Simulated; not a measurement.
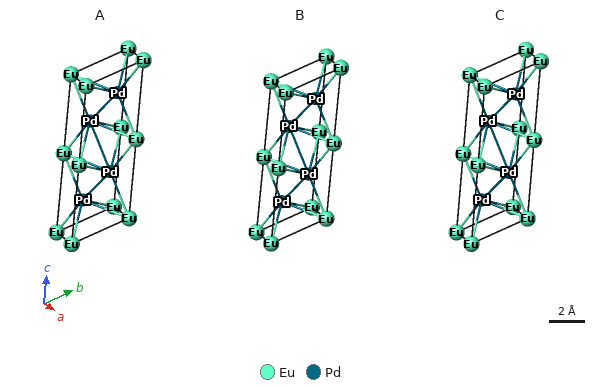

3 geometries from one relaxation of a crystal of EuPd2 (a generated structure, set up in I4/mmm), in shuffled order. Style: ball-and-stick. Shown: the cell of the calculation, slightly off an axis.

The start is a swapped structure.

The calculation used an electronic-structure code, DFT, PAW plane waves, PBE. (plane-wave cutoff 420 eV; k-point mesh 6 × 6 × 3; occupations fermi dirac; smearing width 0.1 eV; collinear spin; cell and atoms relaxed; at most 40 steps)

Q: Put them in the order of the run, from the start to the converged end.

A: B, A, C. They are steps 0, 1, 5, at +32.8 meV per atom, +10.6 meV per atom relative to the last. Over 4 accepted moves (5 points after the start) the energy falls by 32.8 meV per atom. Largest force component: 0.064 eV/Å at the start, 0.00081 eV/Å at the end. Pressure: 7.09 GPa at the start and 0.02 GPa at the end. The SCF was repeated once at an unchanged geometry on a basis and grid sized afresh for the cell, which shifted the energy by 0.5 meV per atom at most. The largest moves relative to the cell, 0.045 Å, are those of Pd atoms. Largest moves by element: Pd 0.045 Å, Eu 0.016 Å. Cell: a = b 3.574 → 3.632 Å (+1.6 %), c 10.275 → 10.663 Å (+3.8 %), α 69.6° → 70.1°, β 69.6° → 70.1°. Volume +7.9 %. Among the contacts that change: Pd–Pd 3.108 → 3.331 Å, Eu–Pd 2.951 → 3.061 Å, Eu–Pd 2.907 → 3.007 Å, Eu–Pd 2.979 → 3.061 Å. The space group (tolerance 0.01 Å) goes from P1 (No. 1) to I4/mmm (No. 139). The program noted that the start was displaced slightly to test its symmetry. The run took 8.2 min on 2 threads of Intel(R) Xeon(R) Platinum 8175M CPU @ 2.50GHz (Skylake/Cascade Lake) (shared host), peak memory 0.98 GiB.

Limits of the set-up: 4f states are treated without a Hubbard U.
